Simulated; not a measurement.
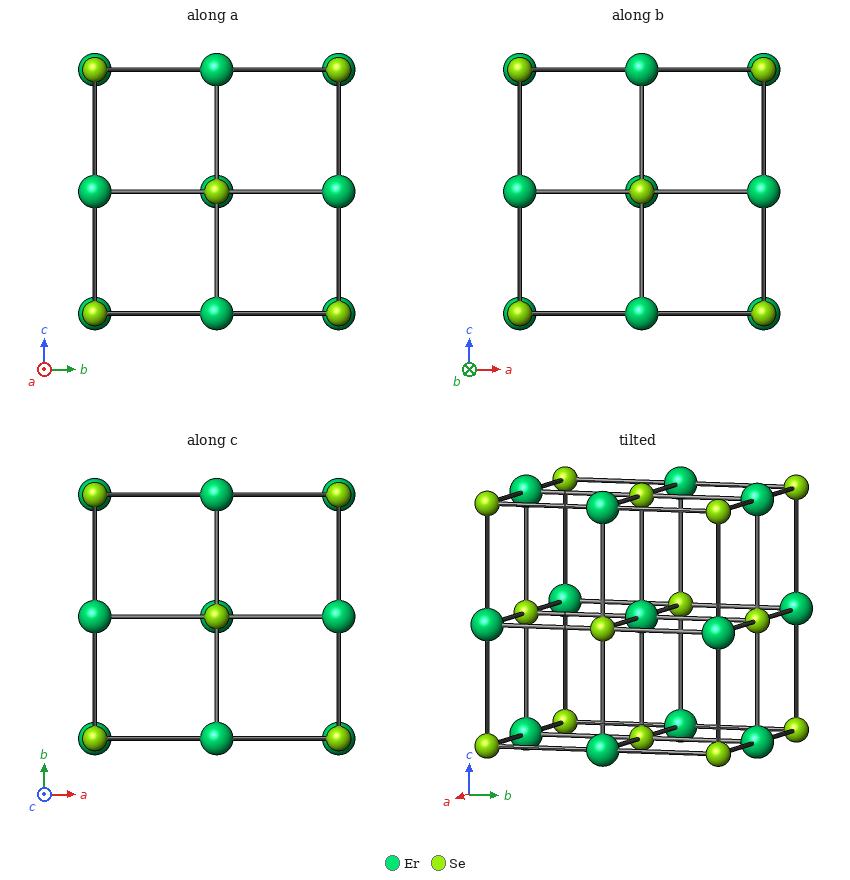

The image is a ball-and-stick drawing of a crystal, viewed along the a axis, along the b axis, along the c axis and slightly off an axis. The edges of the conventional unit cell are marked.

Lattice parameters: a = 5.730 Å, b = 5.730 Å, c = 5.730 Å, α = 90.00°, β = 90.00°, γ = 90.00°. Put a along x and b in the xy plane.

### Put the structure into a POSCAR file.

```
Er Se
1.0
     5.730    0.000    0.000
     0.000    5.730    0.000
     0.000    0.000    5.730
Er Se
4 4
Direct
  0.5000 0.0000 0.0000
  0.5000 0.5000 0.5000
  0.0000 0.0000 0.5000
  0.0000 0.5000 0.0000
  0.0000 0.0000 0.0000
  0.0000 0.5000 0.5000
  0.5000 0.0000 0.5000
  0.5000 0.5000 0.0000
```

The cell started as a structure type filled with these elements by a generator (whether the compound takes this form wasn't checked). The cell was then strained or its atoms displaced on purpose. It was the input of a calculation with the program.

Timing: the PBE single point behind this (2 atoms in its input) took 53 s on 2 threads of Arm Neoverse V2, with a peak memory of 0.55 GiB. The host was shared, so the time is rough. The program was a development build.
